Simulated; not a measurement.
**Molecular dynamics, with input and output: C (part 5 of 5)**

The same run, continued: C (Fd-3m, 16 atoms in the cell); DFT PBEsol, scalar-relativistic, plane waves, PAW, no spin polarisation; cutoff 420 eV, 4×4×4 k-mesh, Fermi–Dirac smearing of 0.17 eV. The structure was built on a prototype by a generator; it need not be a known phase. It belongs to a series of runs on one base structure; here: dynamics from the start.

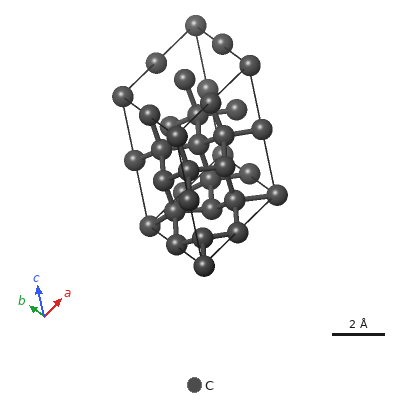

Figure 1. The geometry at step 50 of the log (ball-and-stick view of the cell of the calculation, seen slightly off an axis).

The input
```yaml
crystal:
  lattice:
    - [0.0, 3.68524, 3.68524]
    - [3.68524, 0.0, 3.68524]
    - [3.68524, 3.68524, 0.0]
  atoms:
    - { symbol: C, position: [0.0, 0.0, 0.0] }
    - { symbol: C, position: [0.125, 0.125, 0.125] }
    - { symbol: C, position: [0.0, 0.0, 0.5] }
    - { symbol: C, position: [0.125, 0.125, 0.625] }
    - { symbol: C, position: [0.0, 0.5, 0.0] }
    - { symbol: C, position: [0.125, 0.625, 0.125] }
    - { symbol: C, position: [0.0, 0.5, 0.5] }
    - { symbol: C, position: [0.125, 0.625, 0.625] }
    - { symbol: C, position: [0.5, 0.0, 0.0] }
    - { symbol: C, position: [0.625, 0.125, 0.125] }
    - { symbol: C, position: [0.5, 0.0, 0.5] }
    - { symbol: C, position: [0.625, 0.125, 0.625] }
    - { symbol: C, position: [0.5, 0.5, 0.0] }
    - { symbol: C, position: [0.625, 0.625, 0.125] }
    - { symbol: C, position: [0.5, 0.5, 0.5] }
    - { symbol: C, position: [0.625, 0.625, 0.625] }
basis:
  ecutwfc: 420.0
kpoints:
  mp_grid: { grid: [4, 4, 4] }
hamiltonian:
  xc: pbesol
scf:
  occupations: { method: fermi_dirac, width: 0.17 }
  lower_state_search: "off"
md:
  timestep: 1
  n_steps: 50
  ensemble: nvt_nose_hoover
  temperature: 2000.0
  initial_velocities: maxwell_boltzmann
  seed: 801826
  nose_hoover: { tau: 50.0, chain_length: 5 }
```

Command:
```bash
dft run input.yaml --threads 1 --pin off --max-ram 3072MiB --backend cpu --events-out ev --progress --plain --runs-dir out
```

Results in brief

```tsv
quantity	value
outcome	finished
mean temperature over the second half	1103 K
trajectory	50 steps, 50 fs
ensemble	nvt_nose_hoover
temperature in the input	2000.0 K
time step	1 fs
space group of the start (tolerance 0.01 Å)	Fd-3m (227)
electrons treated	64
potential energy (free energy of the electrons) (last step)	−3941.9341 eV
Fermi energy (last step)	13.114 eV
largest force (length of the vector) (last step)	6.948 eV/Å
hardware	1 thread of Arm Neoverse V1, 24 GiB of memory available, shared host
wall time	8.4 min
peak memory	0.5 GiB
```

Remarks

So short a trajectory is not equilibrated. The mean temperature stays far from the 2000 K of the thermostat over the second half: the run isn't equilibrated.
